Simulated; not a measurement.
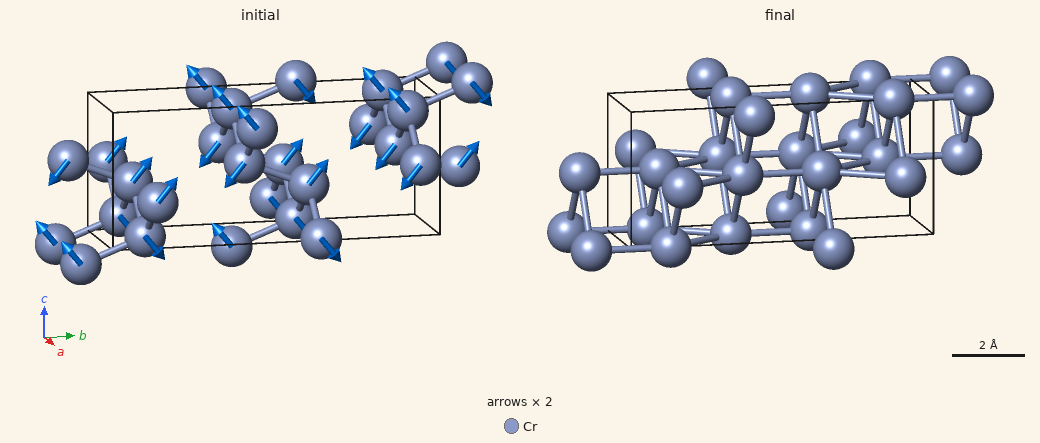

The structure of crystalline Cr (built on the black phosphorus_64 type) (coarse preliminary run) before (left) and after (right) a relaxation, at one scale. The blue arrows give the displacements (the part carried along by the change of the cell is left out), magnified 2 times.

Style: ball-and-stick. Shown: the conventional cell (2 times the calculation's cell), slightly off an axis. Lengths and directions refer to the drawn axes.

Case: black phosphorus type (Cmce, No. 64).

All numbers below come from DFT PBEsol, scalar-relativistic, plane waves, PAW. Settings: plane-wave cutoff 420 eV; k-point mesh 6 × 6 × 4; occupations gaussian; smearing width 0.1 eV; no spin polarisation; cell and atoms relaxed; force threshold 0.04 eV/Å; at most 70 steps.

Summarise the run.

Answer. The largest moves relative to the cell, 0.45 Å, are those of Cr atoms. Cell: a 2.965 → 2.738 Å (−7.7 %), b 9.407 → 8.699 Å (−7.5 %), c 3.924 → 3.897 Å (−0.7 %). Volume −15.2 %. Some distances before and after: Cr–Cr 3.298 → 2.478 Å, Cr–Cr 3.053 → 2.381 Å, Cr–Cr 1.943 → 2.381 Å, Cr–Cr 1.974 → 2.284 Å. New near contacts form: Cr–Cr (3.05 → 2.38 Å), Cr–Cr (3.30 → 2.48 Å). Among the angles between lasting bonds that change: Cr–Cr–Cr 99.5° → 70.2°, Cr–Cr–Cr 103.4° → 90.0°. The space group (tolerance 0.01 Å) goes from Cmce (No. 64) to Fmmm (No. 69). The energy falls by 1548 meV per atom in 5 accepted moves (7 points after the start). The largest force component goes from 4.7 to 0.0021 eV/Å. Pressure: 23.84 GPa at the start and 0.02 GPa at the end. The line search rejected the trial step at point 4 of the run, counted from 0. At 1 point the geometry stayed and the basis and grid were re-selected for the new cell (energy shift of 0.8 meV per atom at most each time).

Limits of the set-up: the k-point mesh may be coarse for a cell with partly filled bands.

The PBEsol cell relaxation behind this (4 atoms in its input) took 41 s of wall time on one thread (processor not recorded). The program was a development build.
